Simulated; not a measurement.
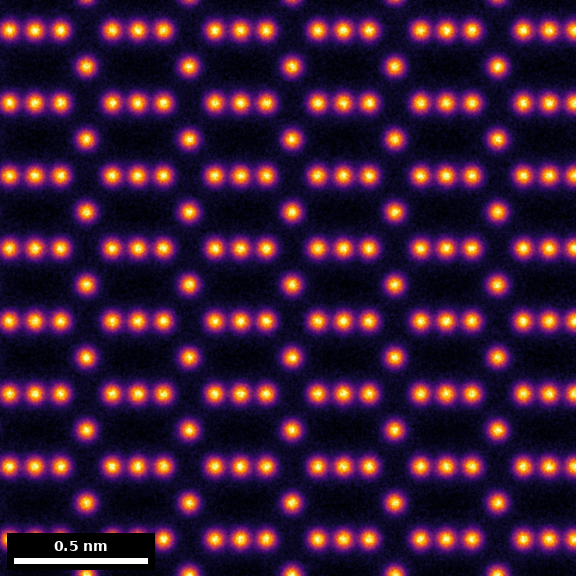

HAADF-like image of Li (Pm-3n, No. 223) along [110]. Simulated incoherent Z contrast: every atom adds Z^1.8 spread by a probe of 0.50 Å full width; channelling and multiple scattering are left out. The probe carries 25 % of its weight in a tail 2.5 times as wide. The display is stretched by a gamma of 0.8; percentages refer to the linear signal. Shot noise was added. Model: the geometry relaxed with DFT, PBE, plane waves (420 eV) with PAW, scalar-relativistic; the starting structure was generated, so it need not be a known form of this composition.

> Describe what the image shows.

The columns repeat on a rectangular net of 2.73 × 3.85 Å (plane group p2mm). All columns are alike (Li). The shortest distance between visible columns is 0.96 Å in projection. Along the beam the structure repeats every 7.71 Å (by the cell; the image doesn't show it).

Time and hardware: the PBE relaxation behind this (8 atoms in its input) took 7 s of wall time on 2 threads (processor not recorded). The program was a development build.
